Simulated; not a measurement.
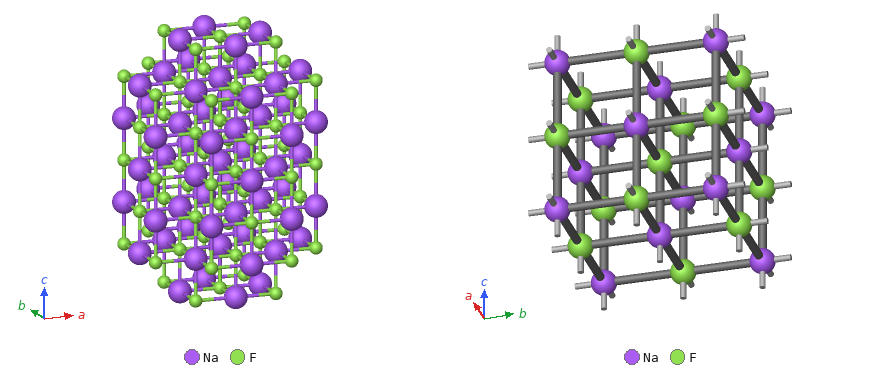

Left: the structure. Right: its underlying net. Nodes are coloured by element. Edges to nodes outside the piece are drawn as stubs.

NaF (space group Fm-3m, No. 225). Coordinates: the geometry relaxed with the program, DFT PBE, scalar-relativistic, plane waves, PAW; the starting structure was generated, so it need not be a known form of this composition.

Bonds are taken as F–Na below 2.6 Å. Simplification: prune 0- and 1-connected atoms, fold 2-connected ones into links.

The result is a uninodal 6-connected, three-periodic net: Na and F are 6-connected nodes. It is the pcu net, known from NaCl, ReO3 and the B-X framework of perovskite. It is a single net, without interpenetration.

```
    node  links  point symbol  coordination sequence
Na and F      6        4¹²·6³             6 18 38 66
```

The PBE cell relaxation behind this (2 atoms in its input) took 1.8 s of wall time on one thread of AMD EPYC 7R43 (Zen 3), with a peak memory of 0.33 GiB. The host was shared, so the time is rough. The program was a development build.
